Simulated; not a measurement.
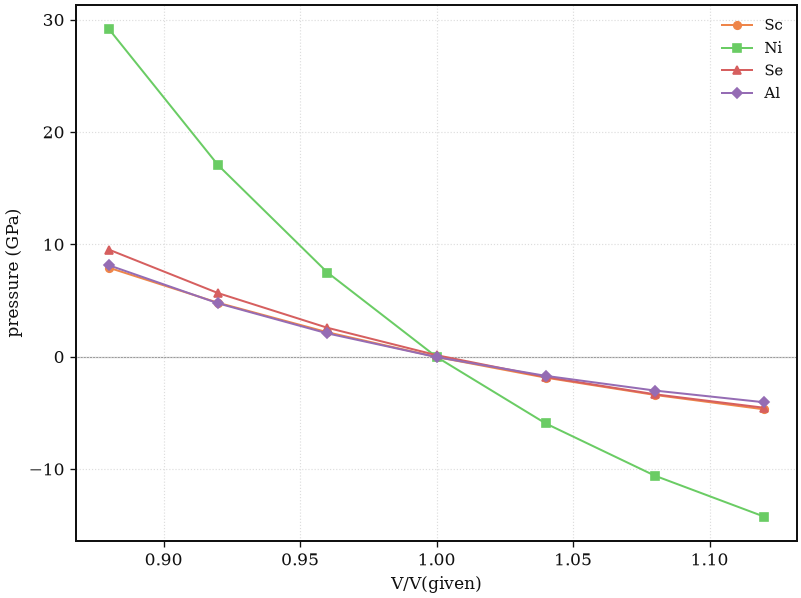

Pressure against V/V(given), with one curve for each element, for Al, Ni, Sc and Se (all in space group Im-3m (No. 229)).

Settings that differ: Sc: k mesh 14×14×14; Ni: k mesh 17×17×17; Se: k mesh 14×14×14; Al: k mesh 15×15×15; V(given) differs: Sc 25.24 Å³/atom, Ni 11.49 Å³/atom, Se 22.69 Å³/atom, Al 18.19 Å³/atom.

The fitted equilibrium volumes, smallest first, are Ni 11.44, Al 18.16, Se 22.71, Sc 25.12 Å³/atom. The fitted bulk moduli, smallest first, are Al 47, Sc 51, Se 55, Ni 170 GPa. For Sc, the pressure falls from 7.91 GPa at V/V(given) 0.88 to −4.69 GPa at 1.12, and changes sign near 1.00. For Ni, the pressure falls from 29.14 GPa at V/V(given) 0.88 to −14.24 GPa at 1.12, and changes sign near 1.00. For Se, the pressure falls from 9.52 GPa at V/V(given) 0.88 to −4.55 GPa at 1.12, and changes sign near 1.00.

Calculation: plane-wave DFT, scalar-relativistic PAW made under PBE with cores redone for the functional, no dispersion; the given relaxed cell is scaled uniformly, energy at zero smearing counts from the unscaled cell, pressure at the given Fermi-Dirac smearing is positive in compression. Level: BLYP, no spin polarisation.

```
       setting   value
   wave cutoff  420 eV
smearing width  0.1 eV
```

Keep in mind: held non-magnetic: a magnetic state may lie lower (Ni).

Cost: 28 timed runs behind this (BLYP equation of state) needed 0.52 to 1.4 s of wall time each (median 0.75 s), on 2 threads of various Arm Neoverse and Intel Xeon processors. Launch command of the longest: `dft run input.yaml --threads 2 --pin off --max-ram 5120MiB --backend cpu --events-out ev --progress --plain --runs-dir out`. The hosts were shared with other jobs. The program was a development build.
